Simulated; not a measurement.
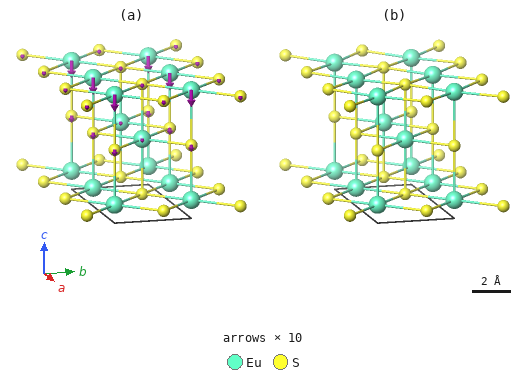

The structure of a slab of composition EuS (cut from the Fm-3m phase) before (left) and after (right) a constrained relaxation, at one scale. The purple arrows give the displacements, 10 times their true length.

Style: ball-and-stick. Shown: the 2 × 1 repeat of the cell, outlined in the plane, without the vacuum, from a free direction.

The slab is the (1 0 0) face of EuS. 2 atoms are held fixed.

Level of theory: DFT PBE+U, scalar-relativistic, plane waves, PAW.

Input
```yaml
crystal:
  lattice:
    - [4.2330618779, 0.0, 0.0]
    - [0.0, 4.2330618779, 0.0]
    - [0.0, 0.0, 22.986453518]
  atoms:
    - { symbol: Eu, position: [0.0, 0.0, 0.3697830113], spin: 7.56 }
    - { symbol: S, position: [0.5, 0.5, 0.3697830113] }
    - { symbol: Eu, position: [0.5, 0.5, 0.5], spin: 7.56 }
    - { symbol: S, position: [0.0, 0.0, 0.5] }
    - { symbol: Eu, position: [0.0, 0.0, 0.6302169887], spin: 7.56 }
    - { symbol: S, position: [0.5, 0.5, 0.6302169887] }
basis:
  ecutwfc: 420
kpoints:
  mp_grid: { grid: [6, 6, 1] }
hamiltonian:
  xc: pbe
  hubbard: { sites: [{ species: Eu, l: f, u_eff: 6.0 }] }
scf:
  occupations: { method: gaussian, width: 0.05 }
  lower_state_search: "off"
output:
  forces: true
  eigenvalues: true
  populations: true
  write_density: true
  write_potential: true
  elf: true
  volumetric_format: npy
magnetization:
  spin_polarized: true
relax:
  adjacent_minimum: "off"
  f_tol: 0.03
  max_steps: 70
  constraints: [{ sites: [0, 1] }]
efield:
  axis: 3
  dipole_correction: true
  ramp_width: 0.04
```

Launched with:
```bash
dft run input.yaml --threads 4 --pin off --max-ram 10240MiB --backend cpu --events-out ev --progress --plain --runs-dir out
```

Q: Describe what moved and what it gained.

A: The atom that moves furthest is Eu5 (0.094 Å along the normal (−c)). Largest moves by element: Eu 0.094 Å, S 0.038 Å. The lattice vectors keep their values. Among the contacts that change: S4–Eu5 2.993 → 2.937 Å, Eu1–S4 2.993 → 2.955 Å, S2–Eu3 2.993 → 2.971 Å. Among the angles between lasting bonds that change: S6–Eu5–S6 180.0° → 177.4°, Eu5–S6–Eu5 180.0° → 177.4°. The energy falls by 14.7 meV per cell of the calculation in 1 accepted move (2 points after the start). The largest force component left free by the constraints goes from 0.3 to 0.028 eV/Å. The line search rejected the trial step at point 1 of the run, counted from 0.

Cost: the PBE+U relaxation behind this (6 atoms in its input) took 2.2 min of wall time on 4 threads of Arm Neoverse N1, with a peak memory of 1.1 GiB. The host was shared, so the time is rough. The program was a development build.
